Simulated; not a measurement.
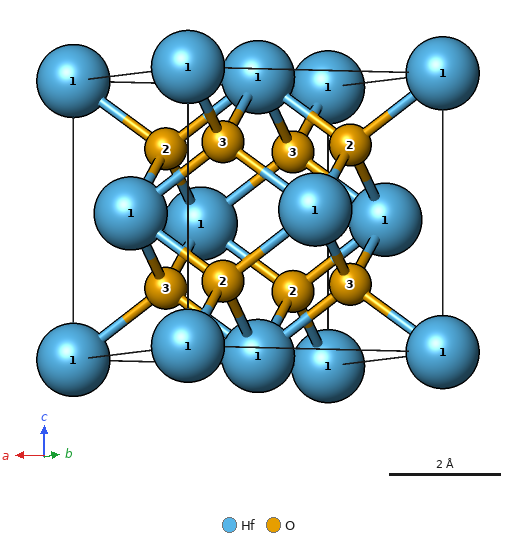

Fig. 1: The structure (ball-and-stick view of the cell 4 times as large as that of the calculation, set on its symmetry axes, seen at an oblique angle; atoms are numbered from 1 in the order of the input). An atom can appear more than once, as a periodic image. Near neighbours in the periodic cell (some may lie outside the picture): Hf has 8 O at 2.19 Å; O has 4 Hf at 2.19 Å.

**HfO2: single-point calculation**

The run: single-point calculation of HfO2 (3 atoms in the cell). Method and program: DFT, PBEsol, plane waves, PAW, no spin polarisation.

The structure was built on a prototype by a generator. The geometry comes from this level: r2SCAN. It belongs to a series of runs on one base structure; here: scf.occupations = fermi_dirac 0.5. Figures and captions count atoms from 1; the log counts them from 0 in places.

## Input file
```yaml
crystal:
  lattice:
    - [0.0, 2.5291823194, 2.5291823194]
    - [2.5291823194, 0.0, 2.5291823194]
    - [2.5291823194, 2.5291823194, 0.0]
  atoms:
    - { symbol: Hf, position: [0.0, 0.0, 0.0] }
    - { symbol: O, position: [0.25, 0.25, 0.25] }
    - { symbol: O, position: [0.75, 0.75, 0.75] }
kpoints:
  mp_grid: { grid: [6, 6, 6] }
hamiltonian:
  xc: pbesol
scf:
  occupations: { method: fermi_dirac, width: 0.5 }
  n_extra_bands: 4
output:
  forces: true
  stress: true
  eigenvalues: true
```

Command:
```bash
dft run input.yaml --threads 4 --pin off --max-ram 3686MiB --backend cpu --events-out ev --progress --plain --runs-dir out
```

## The program's output
```
scf.n_extra_bands = 4 over 19 filled bands (N_el = 38.0): the run solves 23 bands
Engine: dft, aarch64-unknown-linux-gnu
Pseudopotentials: kind: paw
Pseudopotential: Hf, paw, valence charge 26, recommended cutoff 420 eV (normal), Hf.paw
Pseudopotential: O, paw, valence charge 6, recommended cutoff 420 eV (normal), O.paw
Functional definition: PBEsol
  exchange = pbesol_x
  correlation = pbesol_c
Crystal: 3 atoms, lattice volume = 32.357 Å³
Basis set: ecut = 420 eV, 609 PW (Γ), exchange–correlation on 48×48×48 points (8 copies of the dense FFT grid, shifted against one another)
Bands: 23, of which v1, the nominal top of the filled ones, is band 19 counted from 1 (18 counted from 0)
Symmetry: 48 space group operations
Space group: Fm-3m (ITA 225), of the structure as read, at distance tolerance 3.2e-5 Å
k-points: 16 of 216
Non-local potential: Hf, projectors of the file, l = 0: 3, l = 1: 2, l = 2: 2, l = 3: 3
Non-local potential: O, projectors of the file, l = 0: 2, l = 1: 2, l = 2: 1
PAW form: soft (Blöchl's): semilocal exchange-correlation on the pseudo side does not see the compensation charge
PAW frozen core: Hf, regenerated for the run's functional, and the local potential with it (the file was generated under x = pbe(κ = 0.804, μ = 0.2195149727645171), c = pbe(β = 0.06672455060314922))
PAW frozen core: O, regenerated for the run's functional, and the local potential with it (the file was generated under x = pbe(κ = 0.804, μ = 0.2195149727645171), c = pbe(β = 0.06672455060314922))
PAW one-centre angular grid: Hf, 590 points (default); XC on 64 Gauss nodes
PAW one-centre angular grid: O, 110 points (default); XC on 64 Gauss nodes
Initial density: superposition of atomic densities (neutral atoms: chi_scale 0, normalization atom), corrected by the library's trained network
Initial wavefunctions: pseudopotential atomic-orbital guess
Functional: x = pbesol(κ = 0.804, μ = 0.12345679012345678), c = pbesol(β = 0.046)
SCF iter   1: F=—  HF=-16725.109798 eV  |F-HF|=—  |Δ(HF+E_count)|=         —  Δρ=1.82e-2  dr2=8.83e-2  ethr=1.77e-3  ⟨swp⟩=4.8  Hψ=1264  notcnv=0
preconditioner: auto → none  [insulator: Δε(μ)=3.471 eV  Ē_g=18.161 eV  σ=0.500 eV  W_gap=0.94  n_scr=14 (ndim 8)  ℏωp=39.2 eV  f_vac=0.062  D(μ)=0.08/eV (n_scr^D=0)  ε∞_Penn≈5.7]
SCF iter   2: F=—  HF=-16725.097786 eV  |F-HF|=—  |Δ(HF+E_count)|=   1.20e-2  Δρ=1.20e-2  dr2=3.79e-2  ethr=2.32e-4  ⟨swp⟩=2.0  Hψ=733  notcnv=0
SCF iter   3: F=—  HF=-16725.087552 eV  |F-HF|=—  |Δ(HF+E_count)|=   1.02e-2  Δρ=1.29e-3  dr2=2.25e-4  ethr=9.98e-5  ⟨swp⟩=2.0  Hψ=584  notcnv=0
SCF iter   4: F=—  HF=-16725.087659 eV  |F-HF|=—  |Δ(HF+E_count)|=   1.07e-4  Δρ=5.50e-4  dr2=2.88e-5  ethr=5.93e-7  ⟨swp⟩=2.1  Hψ=655  notcnv=0
SCF iter   5: F=—  HF=-16725.087646 eV  |F-HF|=—  |Δ(HF+E_count)|=   1.24e-5  Δρ=1.11e-4  dr2=1.24e-6  ethr=7.59e-8  ⟨swp⟩=2.2  Hψ=647  notcnv=0
SCF iter   6: F=-16725.087648 eV  HF=-16725.087648 eV  |F-HF|=4.30e-9  |Δ(HF+E_count)|=   1.92e-6  Δρ=1.05e-5  dr2=1.95e-8  ethr=2.63e-10  ⟨swp⟩=6.1  Hψ=1789  notcnv=0
SCF 1 converged in 6 iterations: F = -16725.087648 eV  dr2 = 1.95e-8
  greatest PAW one-centre occupation: 0.999 electrons in one spin orbital (limit 2), on the Hf atom at site 0 (counted from 0), in its partial waves of l = 3
```

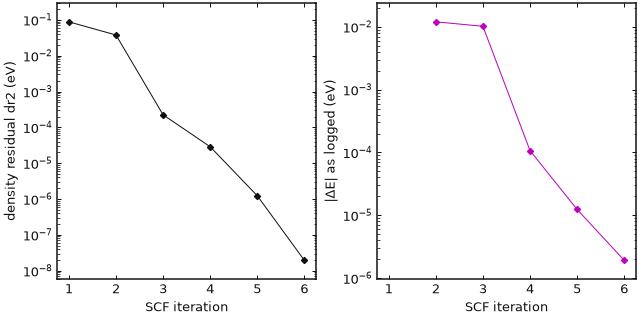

Fig. 2: Convergence of the self-consistent field: density residual dr2 and size of the energy change against the SCF iteration. The residual falls at every step.

```
SCF converged after 6 iterations
Free energy (F): -16725.087648 eV
Harris-Foulkes:  -16725.087648 eV  (|F-HF|=4.30e-9)
Internal energy: -16724.986851 eV  (E = F + TS)
E sigma→0 (E₀):  -16725.037250 eV
Entropy (-TS):   -0.100797 eV (-33.599 meV/atom)
Fermi energy:    17.825600 eV
--- Per-component energies (eV) ---
  E_band       = 54.738663
  E_kinetic    = 771.141236
  E_local      = -5719.556860  (includes V_loc(G=0)·N_el)
  E_nonlocal   = -1140.962015
  E_hartree    = 2622.673160
  E_xc         = -443.501801
  E_vxc        = -453.231770  (∫ρ·V_xc dr)
  E_paw        = -7110.828898  (= ΣΔE_a)
  E_vpaw       = 1352.007299  (= ΣTr[D̂ρ^β])
  E_aug_tail   = 0.004983  (compensation charges beyond the density's cutoff)
  E_ewald      = -5705.278322
  E_core_change = 1.321667  (= ΣΔE_core)
  E_smearing   = -0.100797  (= −TS)
  E_closure    = 0.000000  (closes the sum)
  Σ components = -16725.087648   (vs F -16725.087648, Δ=0.00e0)
--- Forces (eV/Å), atoms counted from 1 ---
  atom   1  Hf    -0.00000000    -0.00000000    -0.00000000
  atom   2  O      0.00000000     0.00000000     0.00000000
  atom   3  O      0.00000000    -0.00000000     0.00000000
  max |Σ_I F_I| component: 4.05e-18 eV/Å
--- Stress (GPa, compression-positive) ---
       -1.933097      -0.000000      -0.000000
        0.000000      -1.933097       0.000000
       -0.000000      -0.000000      -1.933097
  P = ⅓ Tr σ = -1.9331 GPa (-19.331 kbar)
--- Band table (eV; the first three rows and the last of 16) ---
  k-point 0: bands = ["-44.8805", "-13.4367", "-13.4367", "-13.4367", "-2.7402", "0.2027", "5.2221", "5.2221", "5.2221", "5.2911", "5.2911", "5.2911", "5.5061", "10.5430", "10.5430", "10.5430", "15.4044", "15.4044", "15.4044", "19.8450", "19.8450", "21.6879", "26.5540"]
  k-point 1: bands = ["-44.8767", "-13.5607", "-13.4503", "-13.4503", "-2.3759", "-0.0426", "5.2278", "5.2278", "5.2293", "5.2809", "5.2809", "5.2914", "5.4270", "10.8114", "10.8114", "11.2916", "14.6376", "14.9271", "14.9271", "20.3144", "20.3144", "22.6374", "25.4660"]
  k-point 2: bands = ["-44.8693", "-13.7937", "-13.4771", "-13.4771", "-1.7041", "-0.3810", "5.2339", "5.2339", "5.2501", "5.2690", "5.2690", "5.2919", "5.3299", "11.3461", "11.3461", "12.6602", "13.4292", "14.3170", "14.3170", "20.6858", "20.6858", "22.8296", "25.5285"]
  k-point 15: bands = ["-44.8606", "-13.8431", "-13.6629", "-13.5715", "-0.8467", "-0.6305", "5.2457", "5.2502", "5.2524", "5.2573", "5.2594", "5.2714", "5.2953", "10.0111", "11.5372", "12.9380", "13.8905", "14.5232", "15.8768", "20.4189", "21.3587", "22.8785", "23.5498"]
```

## Summary

| quantity | value |
| --- | --- |
| outcome | converged |
| space group (tolerance 0.01 Å) | Fm-3m (225) |
| electrons treated | 38 |
| free energy | −16725.0876 eV |
| Fermi energy | 17.826 eV |
| band gap | 3.69 eV |
| pressure | −1.93 GPa |
| largest force (length of the vector) | under 0.001 eV/Å |
| hardware | 4 threads of Arm Neoverse V1, 112 GiB of memory available, shared host |
| wall time | 0.6 s (CPU time 1.3 s) |
| peak memory | 0.29 GiB |

## Remarks

Settings noted for this run: scf.occupations = fermi_dirac 0.5. Spin–orbit coupling is left out, which matters for Hf.
